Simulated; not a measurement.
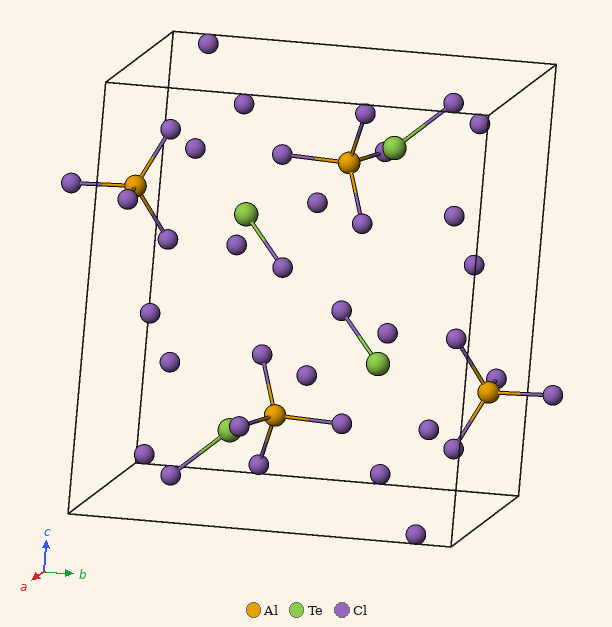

Ball-and-stick representation of a periodic structure, projected slightly off an axis. Lines trace the edges of the conventional unit cell. A few atoms beyond the faces are included.

Lattice: a = 6.600 Å, b = 12.675 Å, c = 13.578 Å, α = 90.00°, β = 105.72°, γ = 90.00°.

The composition is AlTeCl7.

Q: Describe the coordination of Al.

A: Each Al has four Cl in a tetrahedral arrangement at about 2.1 to 2.2 Å.

Q: What kind of network do the bonds form?

A: The bonds build separate AlCl4 and TeCl3 groups.

The cell started as a structure as deposited in the Crystallography Open Database. Earlier steps of the study may have refined or changed the cell and positions. An electronic-structure calculation with the program was run on it.

Run time: the run behind this (36 atoms in its input) took 3.2 min on 4 threads of Arm Neoverse V1. The host was shared, and the program was a development build.
